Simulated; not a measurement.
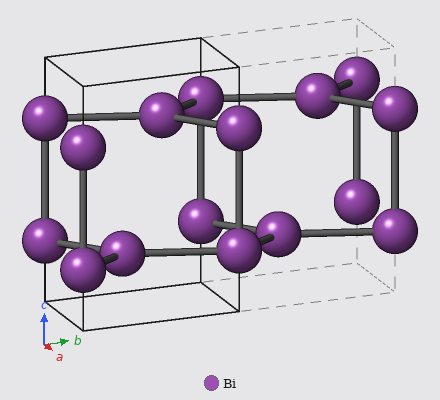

Bi (P6_3/mmc, No. 194): the end point of a relaxation with the program, DFT PBE, scalar-relativistic, plane waves, PAW; the starting structure was generated, so it need not be a known form of this composition.

```
Bi
1.0
     5.40410    0.00000    0.00000
    -2.70205    4.68009    0.00000
     0.00000    0.00000    6.49190
Bi
4
Direct
  0.00000 0.00000 0.25000
  0.00000 0.00000 0.75000
  0.33333 0.66667 0.75000
  0.66667 0.33333 0.25000
```

> What will a Z-contrast image along [001] show? Simulation: incoherent imaging, intensity Z^1.7 per atom, probe width 1.30 Å, thin sample. The display is stretched by a gamma of 0.65; percentages refer to the linear signal. Shot noise and a slight drift were added.

The columns repeat on a hexagonal net with a repeat of 5.40 Å (plane group p6mm). The brightest columns hold 2 Bi per repeat; in falling brightness follow 1 Bi (about 50 %). Brightness is counted from the darkest point of the image. The shortest distance between visible columns is 3.12 Å in projection. Along the beam the structure repeats every 6.49 Å (by the cell; the image doesn't show it).

```
column  atoms along the beam per repeat  peak brightness
    Bi                             2 Bi            100 %
    Bi                             1 Bi             50 %
```

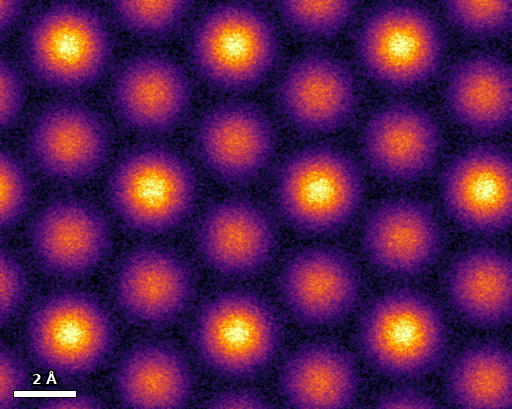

The simulated image.

Cost: the PBE cell relaxation behind this (4 atoms in its input) took 21 s on one thread (processor not recorded). The program was a development build.
